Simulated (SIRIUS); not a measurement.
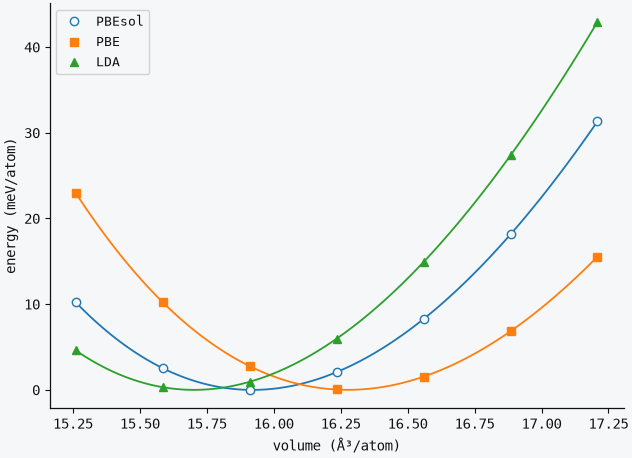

The plot gives the computed energy against volume, with one curve for each functional, for Si (space group Pm-3m).

Method: all-electron LAPW DFT, no spin polarisation; energies at scaled volumes of the given cell, shape and fractions fixed, counted from the fit's minimum, third-order Birch-Murnaghan fit (SIRIUS 7.12.0). All runs: no spin polarisation.

| setting | value |
| --- | --- |
| k mesh | 10×10×10 |
| occupations | Fermi–Dirac |
| smearing width | 0.05 eV |
| potentials | all electron FP LAPW |

The numbers behind the figure:

PBEsol:
| volume (Å³/atom) | energy (meV/atom) |
| --- | --- |
| 15.26 | 10.21 |
| 15.59 | 2.53 |
| 15.91 | −0.01 |
| 16.23 | 2.09 |
| 16.56 | 8.27 |
| 16.88 | 18.13 |
| 17.21 | 31.32 |

PBE:
| volume (Å³/atom) | energy (meV/atom) |
| --- | --- |
| 15.26 | 22.94 |
| 15.59 | 10.21 |
| 15.91 | 2.75 |
| 16.23 | 0.05 |
| 16.56 | 1.55 |
| 16.88 | 6.84 |
| 17.21 | 15.56 |

LDA:
| volume (Å³/atom) | energy (meV/atom) |
| --- | --- |
| 15.26 | 4.60 |
| 15.59 | 0.31 |
| 15.91 | 0.93 |
| 16.23 | 5.99 |
| 16.56 | 14.92 |
| 16.88 | 27.36 |
| 17.21 | 42.94 |

Wall time of the runs: LDA equation of state, 77 s; PBEsol equation of state, 80 s; PBE equation of state, 89 s. They ran on one thread of Arm Neoverse V1. The times give a sense of scale, and aren't a controlled comparison. The hosts were shared with other jobs, which can slow a run.
